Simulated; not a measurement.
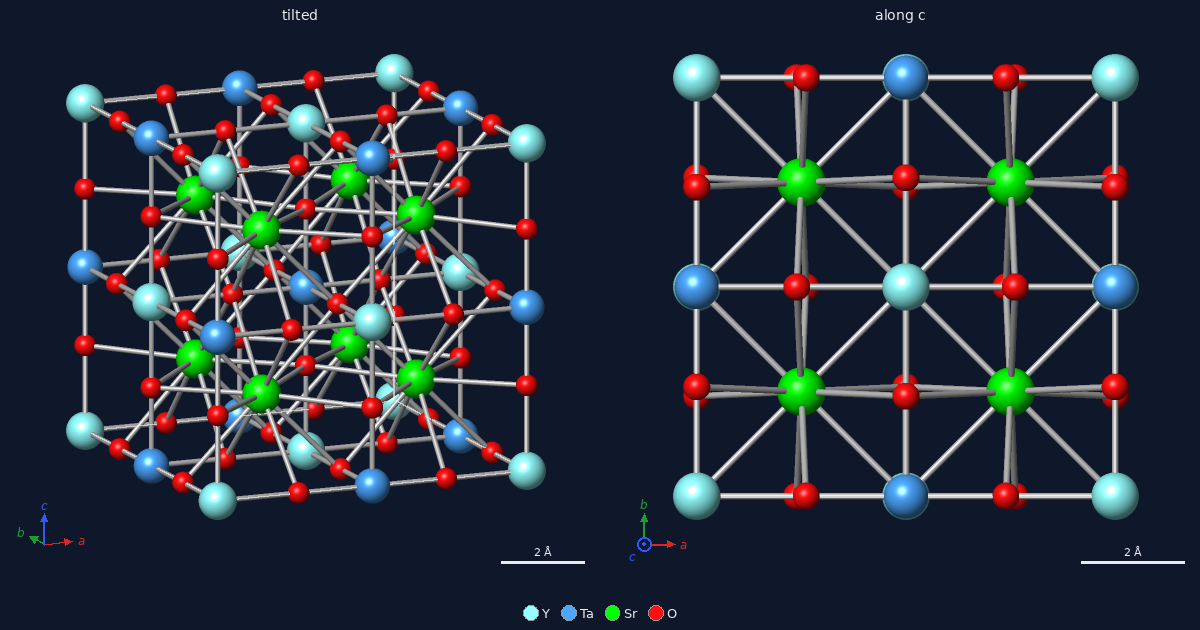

The crystal in a ball-and-stick representation, seen slightly off an axis and along the c axis. The wireframe shows the conventional unit cell. Cell: a = 8.16 Å, b = 8.16 Å, c = 8.16 Å, α = 90.00°, β = 90.00°, γ = 90.00°.

The initial geometry was a generated cell, made by putting these elements into a known structure type (the compound may or may not exist in this form). The atoms were relaxed in a fixed cell with DFT, PAW plane waves, PBE.

> What can be read from this drawing?

It has the composition Sr₂YTaO₆. Symmetry: Fm-3m (No. 225), face-centred cubic lattice. In terms of structure types, this is double perovskite (elpasolite, K₂NaAlF₆ type). In the cell are 8 Sr, 4 Y, 4 Ta, 24 O, which makes 4 formula units. The Y atoms are each bonded to six O in an octahedral arrangement at about 2.1 Å. Ta is coordinated by six O in an octahedral arrangement at about 1.9 Å. Sr bonds to twelve O in a cuboctahedral arrangement at about 2.9 Å. O is coordinated by four Sr, one Y and one Ta in a distorted octahedral arrangement (about 2.9 Å to Sr, 2.1 Å to Y, 1.9 Å to Ta). The bonds build a three-dimensional framework.

Run with DFT, PAW plane waves, PBE and these settings: 420 eV cutoff, k-points about 0.22 Å⁻¹ apart, cold smearing of 0.048 eV, no spin polarisation.

> Is the electronic structure metallic or gapped?

An insulator at this level, with a gap of 3.67 eV on the k-mesh.

> List the Bader charges.

Sr +1.60 e; Y +2.12 e; Ta +2.92 e; O -1.37 e.

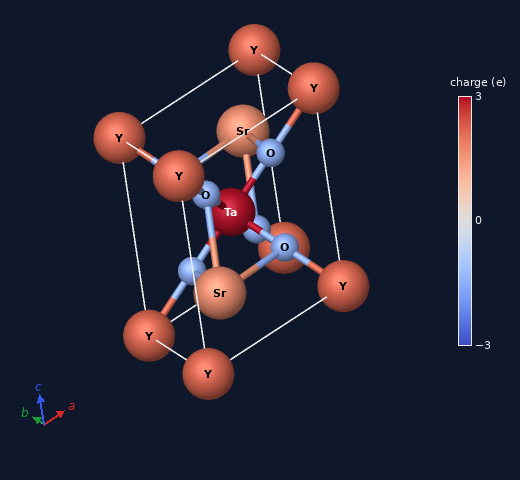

The atoms coloured by those charges. The run's cell of 10 atoms is drawn, so axes and origin can differ from the first picture.

> Do the forces and the stress vanish for this geometry?

No. All forces vanish to within 0.01 eV/Å. The pressure is 15.0 GPa, so the cell would expand.

The run behind this (10 atoms in its input) needed 60 s (wall time) on 2 threads of Intel Xeon Platinum 8375C (Ice Lake), with a peak memory of 0.57 GiB. Launch command: `dft run input.yaml --threads 2 --pin off --max-ram 3584MiB --backend cpu --events-out ev --progress --plain --runs-dir out`. The host was shared with other jobs. The program was a development build.
